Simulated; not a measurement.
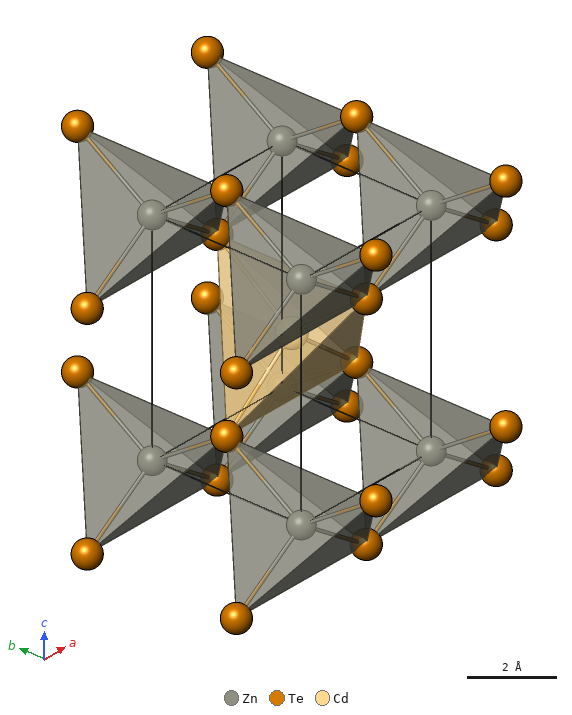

Crystal structure, polyhedral style, seen from a general direction. The frame is the conventional unit cell; atoms at its boundary are shown with their periodic copies. Some atoms of the next cells are drawn as well.

ZnCdTe₂, space group P-4m2 (No. 115), a = 4.46 Å, b = 4.46 Å, c = 6.38 Å, α = 90.00°, β = 90.00°, γ = 90.00°.

Setup: G0W0 on HSE06, plane waves, PAW; E_cut = 420 eV, 4×4×2 k-mesh, no spin polarisation.

Predict the gap.

Answer. A semiconductor with a GW gap of 2.06 eV on the k-mesh; by the Kohn–Sham levels that the GW step starts from, with a gap of 1.76 eV, direct.

It goes back to a structure type filled with these elements by a generator (whether the compound takes this form wasn't checked). Earlier steps of the study may have refined or changed the cell and positions. An electronic-structure calculation with the program was run on it.

Cost: the run behind this (4 atoms in its input) needed 13 min of wall time on 2 threads of Arm Neoverse V2, with a peak memory of 2 GiB. The host was shared, so the time is rough. The program was a development build.
